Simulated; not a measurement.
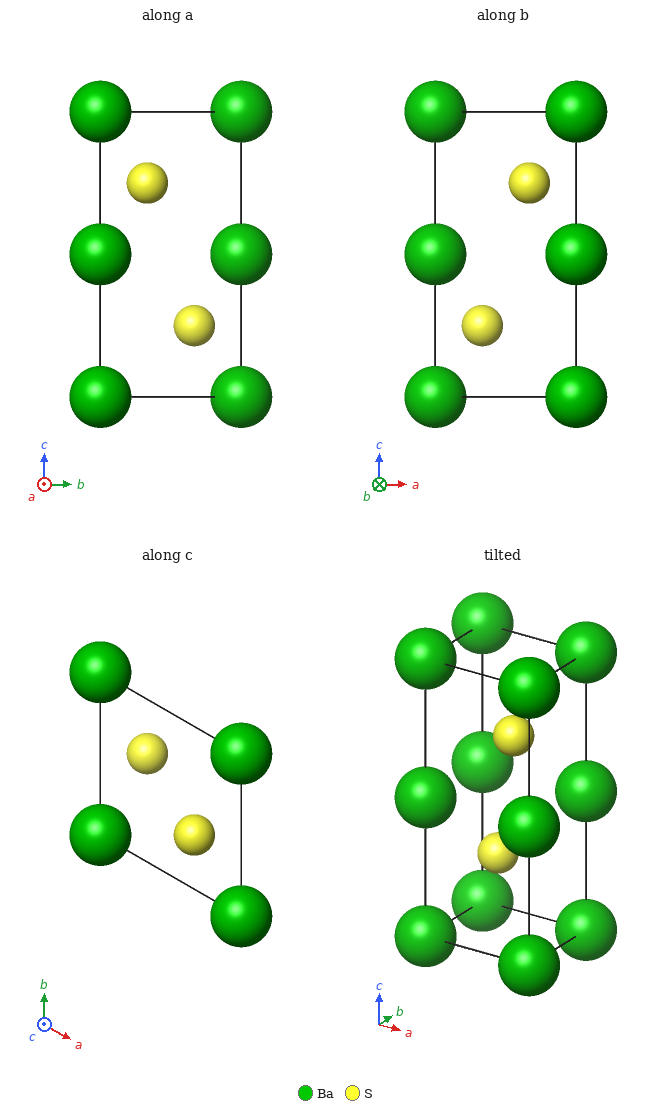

View along the a axis, along the b axis, along the c axis and slightly off an axis, drawn as a spheres-only model. The frame is the conventional unit cell; atoms at its boundary are shown with their periodic copies.

Lattice parameters: a = 4.442 Å, b = 4.442 Å, c = 7.789 Å, α = 90.00°, β = 90.00°, γ = 120.00°.

Q: Set out the cell and atoms as a table of Wyckoff sites.

A: Space group P6_3/mmc (No. 194).
| atom | site | x | y | z |
| --- | --- | --- | --- | --- |
| Ba | 2a | 0.0000 | 0.0000 | 0.0000 |
| S | 2c | 0.3333 | 0.6667 | 0.2500 |

The structure comes from a structure type filled with these elements by a generator (whether the compound takes this form wasn't checked). Earlier steps of the study may have refined or changed the cell and positions. It went into a calculation with the program.

The PBEsol single point behind this (4 atoms in its input) took 0.76 s of wall time on 4 threads of Intel Xeon 6975P-C (Granite Rapids), with a peak memory of 0.47 GiB. The host was shared with other jobs. The program was a development build.
